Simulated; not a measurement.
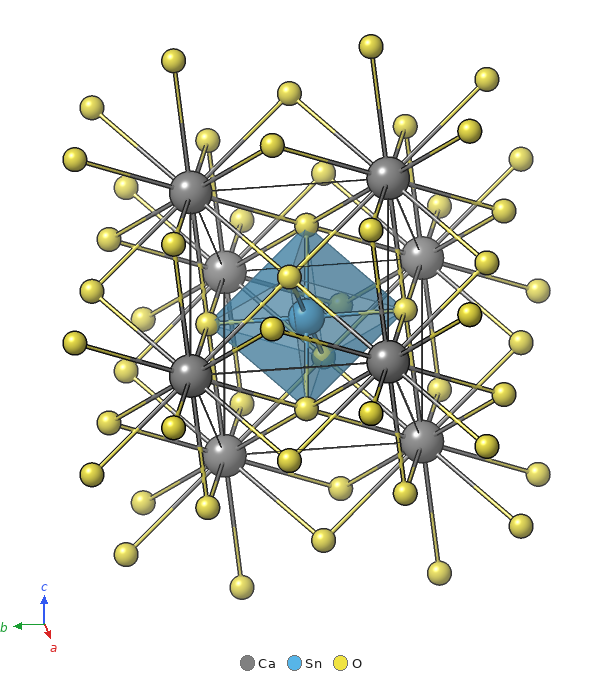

Polyhedral representation of a periodic structure, projected from a general direction. The outline marks the simulation cell. A few atoms beyond the faces are included.

Full input:
```yaml
crystal:
  lattice:
    - [4.0167067275, 0.0100417668, 0.0]
    - [0.0100417668, 4.0167067275, 0.0]
    - [0.0, 0.0, 4.0167067275]
  atoms:
    - { symbol: Ca, position: [0.0, 0.0, 0.0] }
    - { symbol: Sn, position: [0.5, 0.5, 0.5] }
    - { symbol: O, position: [0.5, 0.5, 0.0] }
    - { symbol: O, position: [0.5, 0.0, 0.5] }
    - { symbol: O, position: [0.0, 0.5, 0.5] }
kpoints:
  mp_grid: { grid: [6, 6, 6] }
  band_path:
    path: [[0.0, 0.0, 0.0], [0.0, 0.5, 0.0], [0.5, 0.5, 0.0], [0.5, 0.5, 0.5]]
    npoints: 1
hamiltonian:
  xc: r2scan
scf:
  occupations: { method: fixed }
  n_extra_bands: 5
output:
  forces: true
  stress: true
  eigenvalues: true
```
Run as:
```sh
dft run input.yaml --threads 4 --pin off --max-ram 4608MiB --backend cpu --events-out ev --progress --plain --runs-dir out
```

The calculation used DFT, r2SCAN, plane waves, PAW, with a kinetic-energy cutoff of 500 eV, k-grid 6×6×6, no spin polarisation.

**Is it conducting or gapped at this level?**

A semiconductor at this level, with a gap of 2.60 eV, indirect; the smallest direct gap is 3.60 eV.

**How far is the cell from zero pressure?**

The computed pressure is 0.0 GPa, close to zero.

Origin of the cell: a structure type filled with these elements by a generator (whether the compound takes this form wasn't checked). The cell was then strained or its atoms displaced on purpose. The program was used for an electronic-structure calculation on it.

Timing: the r2SCAN single point behind this (5 atoms in its input) took 7.9 s (wall time) on 4 threads of Arm Neoverse N1, with a peak memory of 0.52 GiB. The host was shared, so the time is rough. The program was a development build.
